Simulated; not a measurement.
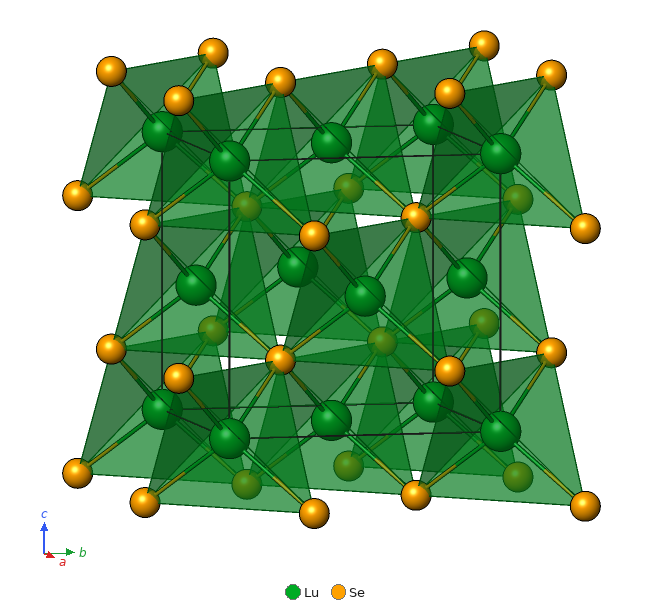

Polyhedral drawing of the structure, looking slightly off an axis. Lines trace the edges of the conventional unit cell. Some neighbours outside the box are added. Cell: a = 6.21 Å, b = 6.21 Å, c = 6.21 Å, α = 90.00°, β = 90.00°, γ = 90.00°.

The starting point was a structure type filled with these elements by a generator (whether the compound takes this form wasn't checked). Earlier steps of the study may have refined or changed the cell and positions. It was the input of a calculation with the program.

**What is this?**

The stoichiometry is LuSe. Symmetry: F-43m (No. 216), face-centred cubic lattice. Its structure type: zinc blende (sphalerite type). With Z = 4, the cell contains 4 Lu, 4 Se. The polyhedra are LuSe4 tetrahedra; they share corners. Each Lu has four Se in a tetrahedral arrangement at about 2.7 Å. The Se atoms are each bonded to four Lu in a tetrahedral arrangement at about 2.7 Å.

Level of theory: DFT r2SCAN, scalar-relativistic, plane waves, PAW. Settings were plane waves up to 500 eV, k-points about 0.18 Å⁻¹ apart, Gaussian smearing of 0.05 eV, no spin polarisation.

**Predict the gap.**

No gap: in this calculation bands cross the Fermi level.

**List the Bader charges.**

Lu +1.60 e; Se -1.60 e.

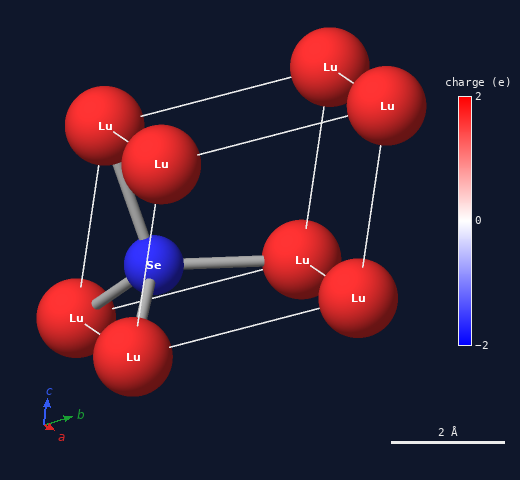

The atoms coloured by those charges. The run's cell of 2 atoms is drawn, so axes and origin can differ from the first picture.

**Can this geometry be taken as optimised?**

Yes. All forces vanish to within 0.01 eV/Å. The pressure is 0.0 GPa, close to zero.

Run time: the r2SCAN single point behind this (2 atoms in its input) took 42 s on 2 threads of Arm Neoverse V2, with a peak memory of 0.64 GiB. Launch command: `dft run input.yaml --threads 2 --pin off --max-ram 2662MiB --backend cpu --events-out ev --progress --plain --runs-dir out`. The host was shared with other jobs. The program was a development build.
